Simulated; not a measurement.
Wannier-function calculation, with input and output: CdS

The run: Wannier-function calculation of CdS (2 atoms in the cell). Method and program: maximally localised Wannier functions of PBE bands, plane waves, PAW, no spin polarisation.

The structure was built on a prototype by a generator. The geometry comes from this level: r2SCAN. It belongs to a series of runs on one base structure; here: metal d. Figures and captions count atoms from 1; the log counts them from 0 in places.

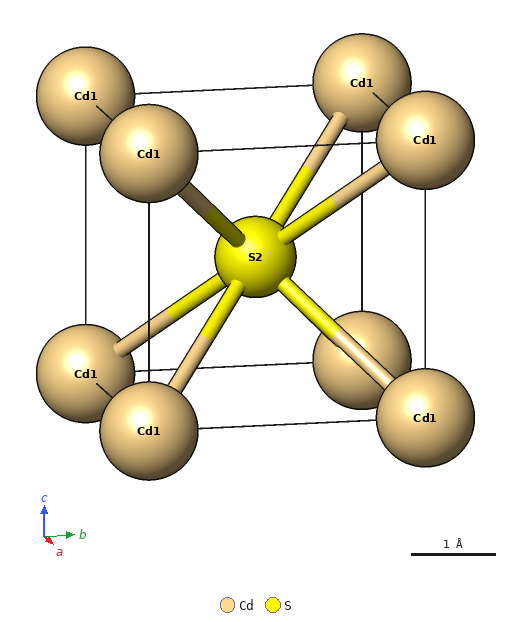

Figure 1. The structure as given in the input (ball-and-stick view of the cell of the calculation, seen slightly off an axis; atoms are numbered from 1 in the order of the input). An atom can appear more than once, as a periodic image. Near neighbours in the periodic cell (some may lie outside the picture): Cd has 8 S at 2.93 Å; S has 8 Cd at 2.93 Å.

## Summary

| quantity | value |
| --- | --- |
| outcome | converged |
| space group (tolerance 0.01 Å) | Pm-3m (221) |
| electrons treated | 26 |
| free energy | −9156.5375 eV |
| total spread of the Wannier functions | 4.649 Å² |
| Fermi energy | 11.261 eV |
| band gap | none (metallic) |
| hardware | 4 threads of Arm Neoverse V2, 24 GiB of memory available, shared host |
| wall time | 0.87 s (CPU time 2.8 s) |
| peak memory | 0.3 GiB |

## Notes

The program warns: the eigensolver left some states unconverged.

## Input
```yaml
crystal:
  lattice:
    - [3.3869086123, 0.0, 0.0]
    - [0.0, 3.3869086123, 0.0]
    - [0.0, 0.0, 3.3869086123]
  atoms:
    - { symbol: Cd, position: [0.0, 0.0, 0.0] }
    - { symbol: S, position: [0.5, 0.5, 0.5] }
kpoints:
  mp_grid: { grid: [6, 6, 6] }
  band_path:
    path:
      - [[0.0, 0.0, 0.0], [-8.671998652176e-51, 0.5, -9.92507487396e-69], [0.5, 0.5, -1.042505709154e-34], [0.0, 0.0, 0.0], [0.5, 0.5, 0.5], [-8.671998652176e-51, 0.5, -9.92507487396e-69]]
      - [[0.5, 0.5, 0.5], [0.5, 0.5, -1.042505709154e-34]]
    npoints: 10
hamiltonian:
  xc: pbe
scf:
  occupations: { method: fermi_dirac, width: 0.02 }
  n_extra_bands: 6
output:
  forces: false
  stress: false
  eigenvalues: true
  wannier:
    kmesh: [6, 6, 6]
    projections: [{ species: Cd, l: d, shell: 4 }]
    minimise: true
    write_hr: true
    conv_tol: 1.0e-08
    max_iter: 3000
  write_density: true
  write_potential: true
  elf: true
  volumetric_format: npy
```

## File wannier.win
```
! dft wannier90 interface
! projections by site (counted from 0) and shell: 0 4D
! states of the run's bands (counted from 1): 6-10
! their least projectability: 0.7614
num_bands = 5
num_wann  = 5
num_iter  = 2000
conv_tol = 1e-8
conv_window = 5
guiding_centres = true
write_hr = true

begin unit_cell_cart
Ang
             3.3869086123                      0.0                      0.0
                      0.0             3.3869086123                      0.0
                      0.0                      0.0             3.3869086123
end unit_cell_cart

begin atoms_frac
Cd                       0.0                      0.0                      0.0
S                        0.5                      0.5                      0.5
end atoms_frac

mp_grid = 6 6 6
```

Command:
```bash
dft run input.yaml --threads 4 --pin off --max-ram 3686MiB --backend cpu --events-out ev --progress --plain --runs-dir out
```

## What the program printed
```
scf.n_extra_bands = 6 over 13 filled bands (N_el = 26.0): the run solves 19 bands
Engine: dft, aarch64-unknown-linux-gnu
Pseudopotentials: kind: paw
Pseudopotential: Cd, paw, valence charge 20, recommended cutoff 420 eV (normal), Cd.paw
Pseudopotential: S, paw, valence charge 6, recommended cutoff 420 eV (normal), S.paw
Functional definition: PBE
  parameter kappa = 0.804
  parameter beta = 0.06672455060314922
  exchange = pbe_x(kappa = kappa, mu = beta*pi^2/3)
  correlation = pbe_c(beta = beta)
Crystal: 2 atoms, lattice volume = 38.852 Å³
Basis set: ecut = 420 eV, 751 PW (Γ)
Bands: 19, of which v1, the nominal top of the filled ones, is band 13 counted from 1 (12 counted from 0)
Symmetry: 48 space group operations
Space group: Pm-3m (ITA 221), of the structure as read, at distance tolerance 3.4e-5 Å
k-points: 20 of 216
Non-local potential: Cd, projectors of the file, l = 0: 3, l = 1: 2, l = 2: 2, l = 3: 1
Non-local potential: S, projectors of the file, l = 0: 2, l = 1: 2, l = 2: 2
PAW form: soft (Blöchl's): semilocal exchange-correlation on the pseudo side does not see the compensation charge
PAW one-centre angular grid: Cd, 590 points (default); XC on 64 Gauss nodes
PAW one-centre angular grid: S, 110 points (default); XC on 64 Gauss nodes
Initial density: superposition of atomic densities (neutral atoms: chi_scale 0, normalization atom), corrected by the library's trained network
Initial wavefunctions: pseudopotential atomic-orbital guess
Functional: x = pbe(κ = 0.804, μ = 0.2195149727645171), c = pbe(β = 0.06672455060314922)
SCF iter   1: F=—  HF=-9156.545292 eV  |F-HF|=—  |Δ(HF+E_count)|=         —  Δρ=5.69e-3  dr2=2.59e-2  ethr=1.77e-3  ⟨swp⟩=4.8  Hψ=1807  notcnv=0
preconditioner: auto → none  [insulator: Δε(μ)=0.407 eV  Ē_g=14.272 eV  σ=0.020 eV  W_gap=0.68  n_scr=6 (ndim 8)  ℏωp=25.3 eV  f_vac=0.000  D(μ)=3.24/eV (n_scr^D=32)  ε∞_Penn≈4.1]
SCF iter   2: F=—  HF=-9156.538164 eV  |F-HF|=—  |Δ(HF+E_count)|=   7.13e-3  Δρ=2.32e-3  dr2=2.43e-3  ethr=9.95e-5  ⟨swp⟩=2.6  Hψ=702  notcnv=0  defer=25
SCF iter   3: F=—  HF=-9156.537419 eV  |F-HF|=—  |Δ(HF+E_count)|=   7.45e-4  Δρ=4.66e-4  dr2=5.12e-5  ethr=9.36e-6  ⟨swp⟩=2.0  Hψ=608  notcnv=0  defer=25
SCF iter   4: F=—  HF=-9156.537451 eV  |F-HF|=—  |Δ(HF+E_count)|=   3.13e-5  Δρ=2.07e-4  dr2=8.00e-6  ethr=1.97e-7  ⟨swp⟩=1.3  Hψ=383  notcnv=0  defer=25
iter 5 did not close the SCF: its close was put off for the readings that it lacked (scf_convergence_deferred on its scf_iter line)
SCF iter   5: F=-9156.537456 eV  HF=-9156.537456 eV  |F-HF|=4.67e-8  |Δ(HF+E_count)|=   5.23e-6  Δρ=1.35e-5  dr2=2.54e-8  ethr=3.08e-8  ⟨swp⟩=2.9  Hψ=565  notcnv=0  defer=25
SCF iter   6: F=-9156.537456 eV  HF=-9156.537456 eV  |F-HF|=2.98e-10  |Δ(HF+E_count)|=   5.22e-8  Δρ=1.36e-6  dr2=4.54e-10  ethr=9.76e-11  ⟨swp⟩=5.0  Hψ=1349  notcnv=0
SCF 1 converged in 6 iterations: F = -9156.537456 eV  dr2 = 4.54e-10
  greatest PAW one-centre occupation: 1.000 electrons in one spin orbital (limit 2), on the Cd atom at site 0 (counted from 0), in its partial waves of l = 0
NSCF: frozen V_eff on 62 k-points
NSCF: frozen V_eff on 23 k-points
WARN: eigensolver did not converge (k=22): 1 band(s) unlocked after 20 sweeps at ethr=1.18e-12 eV (storage-precision floor; scheduled 1.00e-12 eV) (lowest unlocked band 18, counted from 0; max residual 9.33e-4 eV among the unlocked bands, 9.33e-4 eV over every band; other slots of this pass that fall short are told together in one closing line; warning suppressed until the next SCF loop or pass starts)
the Wannier pass solved 23 of the 216 points of its mesh, and has the states at the others by symmetry: states obtained by the crystal's operations at points that were solved too leave a residual of 2.97e-13 eV (read by the count's bands and the next), within 4.76e-6 eV
SCF converged after 6 iterations
Free energy (F): -9156.537456 eV
Harris-Foulkes:  -9156.537456 eV  (|F-HF|=2.98e-10)
Internal energy: -9156.533693 eV  (E = F + TS)
E sigma→0 (E₀):  -9156.535574 eV
Entropy (-TS):   -0.003763 eV (-1.882 meV/atom)
Fermi energy:    11.260776 eV
--- Per-component energies (eV) ---
  E_band       = -420.118949
  E_kinetic    = 611.100227
  E_local      = -3429.237797  (includes V_loc(G=0)·N_el)
  E_nonlocal   = 63.542659
  E_hartree    = 1594.927410
  E_xc         = -273.180714
  E_vxc        = -308.195387  (∫ρ·V_xc dr)
  E_paw        = -4684.826940  (= ΣΔE_a)
  E_vpaw       = -547.182558  (= ΣTr[D̂ρ^β])
  E_aug_tail   = 0.000014  (compensation charges beyond the density's cutoff)
  E_ewald      = -3038.858553
  E_smearing   = -0.003763  (= −TS)
  E_closure    = 0.000000  (closes the sum)
  Σ components = -9156.537456   (vs F -9156.537456, Δ=0.00e0)
--- Band table (eV; the first three rows and the last of 20) ---
  k-point 0: bands = ["-91.3165", "-52.3864", "-52.3864", "-52.3864", "-2.2504", "2.3540", "2.3540", "2.9495", "2.9495", "2.9495", "9.9872", "9.9872", "9.9872", "10.2358", "17.7800", "17.7800", "22.9449", "22.9449", "22.9449"]
  k-point 1: bands = ["-91.3164", "-52.3879", "-52.3863", "-52.3863", "-2.0274", "2.3708", "2.4341", "2.8771", "2.8771", "2.9562", "7.8395", "10.2607", "10.2607", "11.9401", "17.8954", "18.3952", "21.2914", "21.2914", "22.1818"]
  k-point 2: bands = ["-91.3163", "-52.3909", "-52.3861", "-52.3861", "-1.4894", "2.4047", "2.5311", "2.7400", "2.7400", "2.9696", "5.9590", "10.8760", "10.8760", "13.3400", "17.2988", "18.1746", "19.2456", "19.2456", "24.1265"]
  k-point 19: bands = ["-91.3158", "-52.3915", "-52.3915", "-52.3915", "0.3077", "2.2273", "2.2273", "2.2273", "3.1569", "3.1569", "9.1716", "9.1716", "9.1716", "12.9268", "12.9268", "12.9268", "14.0330", "28.6163", "28.6163"]
Wannier search: line search 1 of at most 3000: gauge-dependent spread (as the search counts it) 0.0508751 Å², largest recent change 2.5e-3 Å² and fall left 1.2e-7 Å² against conv_tol 1.0e-8 Å², 0 stops escaped
```

## File rho_z.tsv
```
# z_ang	rho[e/angstrom^3]
# format = dft-planar-average/11
# lattice	3.386908612	0.000000000	0.000000000
# lattice	0.000000000	3.386908612	0.000000000
# lattice	0.000000000	0.000000000	3.386908612
# sites	2
# site	48	0.000000000	0.000000000	0.000000000
# site	16	1.693454306	1.693454306	1.693454306
0.000000	1.824786e0
0.141121	1.689041e0
0.282242	1.344910e0
0.423364	9.366107e-1
0.564485	5.985738e-1
0.705606	3.934221e-1
0.846727	3.095933e-1
0.987848	3.000319e-1
1.128970	3.206518e-1
1.270091	3.430559e-1
1.411212	3.535548e-1
1.552333	3.531032e-1
1.693454	3.511759e-1
1.834575	3.531032e-1
1.975697	3.535548e-1
2.116818	3.430559e-1
2.257939	3.206518e-1
2.399060	3.000319e-1
2.540181	3.095933e-1
2.681303	3.934221e-1
2.822424	5.985738e-1
2.963545	9.366107e-1
3.104666	1.344910e0
3.245787	1.689041e0
```

## File wannier.spreads.toml
```
omega_i_ang2 = 4.598183448262297
omega_d_ang2 = 0.00000000000000000000000012534571450688463
omega_od_ang2 = 0.05087492802733132
omega_total_ang2 = 4.649058376289629
least_projectability = 0.7614034311747656
b_vectors_match_mmn = true
n_iter = 7
converged = true
rejected_fitted_steps = 0

[[wannier]]
r = [0.000000000000009736595172350658, 0.0000000000000061153009371466045, -0.000000000000003057512177288292]
spread = 0.7411069944814348

[[wannier]]
r = [-0.000000000000011574456072899105, -0.000000000000008293607981175814, -0.000000000000013949367618974378]
spread = 0.7411161595131489

[[wannier]]
r = [0.000000000000009876088105375595, -0.000000000000005866219602798751, 0.000000000000010618383526887671]
spread = 1.0556116431933116

[[wannier]]
r = [0.000000000000009888051965734844, 0.000000000000015673528988020566, -0.00000000000001832935683629913]
spread = 1.0556117895442716

[[wannier]]
r = [0.000000000000009890729002129935, 0.000000000000006137207150863495, -0.00000000000000079300326885275]
spread = 1.055611789557403

[[curvature_check]]
after_line_search = 7
omega_tilde_before_ang2 = 0.05087492802733132
krylov_steps = 25
lowest_ritz_value_ang2 = 3.1845913855986444e-10
residual_ang2 = 2.678899240794532e-18
settled = true
outcome = "no-negative-curvature"
```

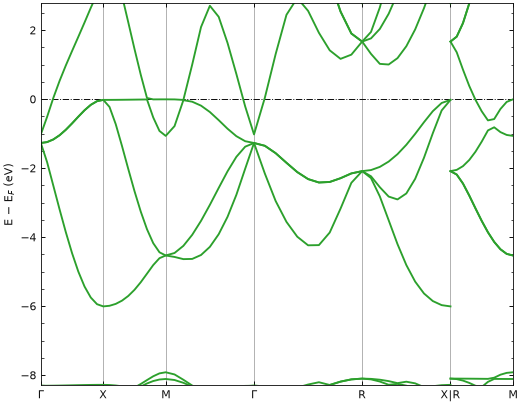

Figure 2. Band structure along Γ–X–M–Γ–R–X|R–M, with energies from the Fermi level. Bands cross the Fermi level: a metal at this level of theory.

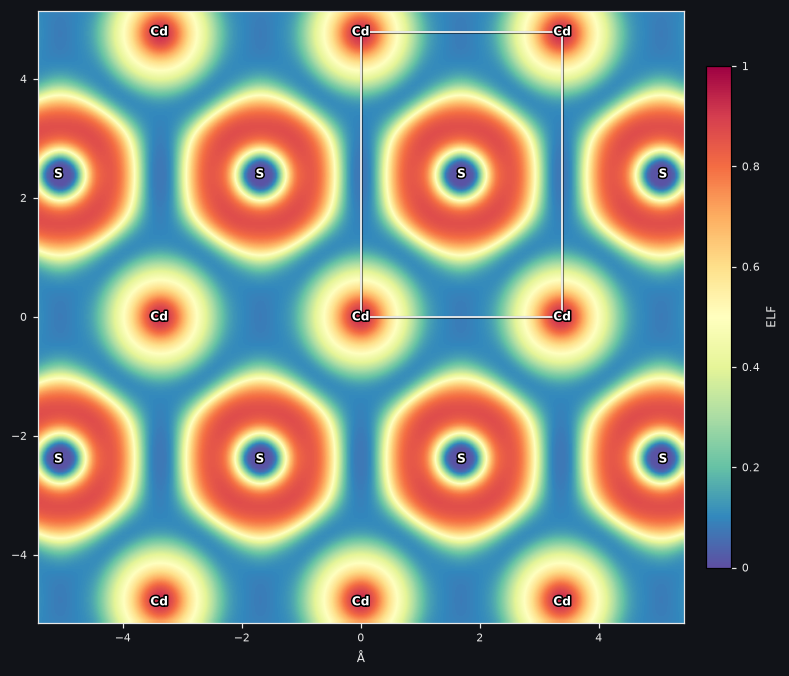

Figure 3. Electron localisation function on the (101) plane of the conventional cell. Cd–S (2.93 Å): the ELF peaks at about 0.85 in the valence shell of S, 0.8 Å from its nucleus, and drops to about 0.10 between the two atoms. The strong features right at Cd lie inside the PAW spheres (semicore, d or f shells) and say nothing about bonding. In a PAW calculation such maps are meaningful between the atoms, not at the nuclei.

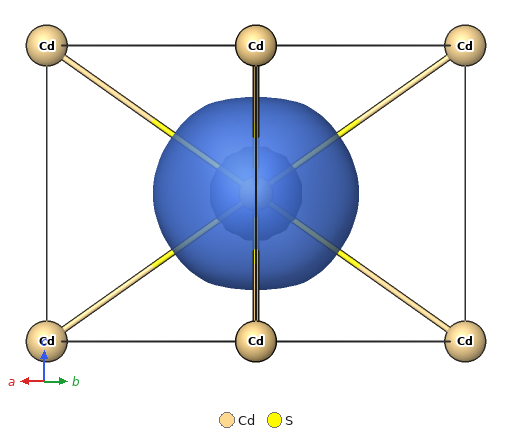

Figure 4. Isosurface of the electron localisation function at 0.7 (blue), seen along [110]. Core shells and regions of very low density are left out. Sticks mark near contacts. The outline is the cell set on symmetry axes. Profiles from the grid: Cd–S (2.93 Å): the ELF peaks at about 0.85 in the valence shell of S, 0.8 Å from its nucleus, and drops to about 0.10 between the two atoms.
